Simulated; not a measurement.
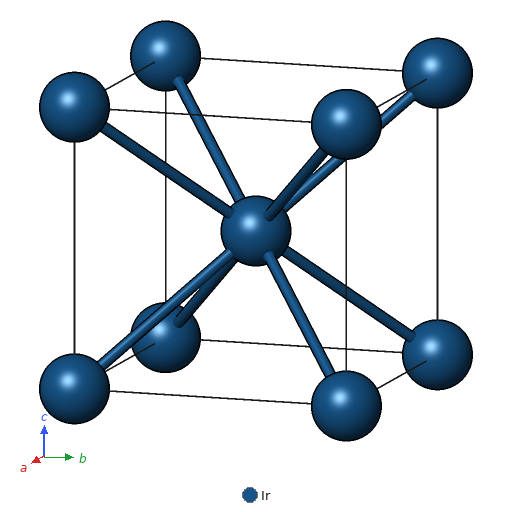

System: Ir, space group Im-3m (No. 229). The picture shows the conventional cell.

Structure:
```xyz
1
Lattice="-1.5555 1.5555 1.5555 1.5555 -1.5555 1.5555 1.5555 1.5555 -1.5555" Properties=species:S:1:pos:R:3 pbc="T T T"
Ir    0.0000    0.0000    0.0000
```

How it was computed, with an electronic-structure code: periodic Kohn-Sham DFT of a crystal at fixed atoms, scaled to the stated factor times the given cell; pressure positive in compression, energy less spherical unpolarised free atoms. Level: PBE.

```csv
setting,value
method,all-electron LAPW
relativity,scalar
k mesh,19×19×19
occupations,Fermi–Dirac
smearing width,0.08 eV
basis error target,1 (meV/atom)
nucleus,Gaussian
```

V(given) is 15.06 Å³/atom.

Describe the result: the energy less free atoms and pressure against V/V(given). The V/V(given) takes the values 0.941, 0.970, 1.000, 1.030, 1.060.

A third-order Birch–Murnaghan fit gives V0 = 15.05 Å³/atom, B0 = 306 GPa and B′ = 5.0. The energy less free atoms is −8.5649 eV/atom at V/V(given) 0.941 and −8.5757 eV/atom at 1.060; the lowest computed point is at V/V(given) 1.000 (−8.6221 eV/atom), and no other minimum shows among the points. The pressure falls from 21.8 GPa at V/V(given) 0.941 to −15.4 GPa at 1.060, and changes sign near 1.000.

```json
{"V/V(given)": "0.941", "energy less free atoms (eV/atom)": "-8.5649", "pressure (GPa)": "21.8"}
{"V/V(given)": "0.970", "energy less free atoms (eV/atom)": "-8.6085", "pressure (GPa)": "10.0"}
{"V/V(given)": "1.000", "energy less free atoms (eV/atom)": "-8.6221", "pressure (GPa)": "-0.1"}
{"V/V(given)": "1.030", "energy less free atoms (eV/atom)": "-8.6097", "pressure (GPa)": "-8.5"}
{"V/V(given)": "1.060", "energy less free atoms (eV/atom)": "-8.5757", "pressure (GPa)": "-15.4"}
```

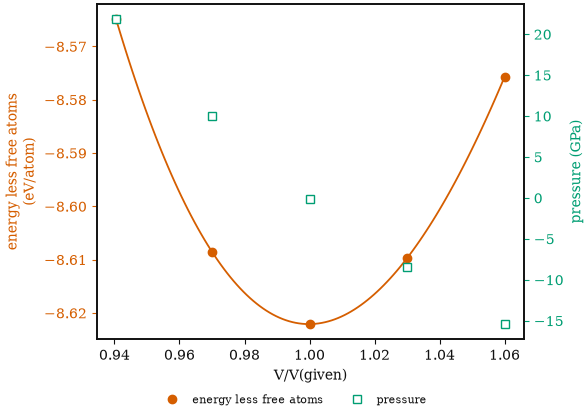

Note: no spin-orbit coupling on heavy atoms.

Cost: 5 timed runs behind this took 7.2 to 8.4 s of wall time each (median 7.3 s), on one thread (processor not recorded). The program was a development build.
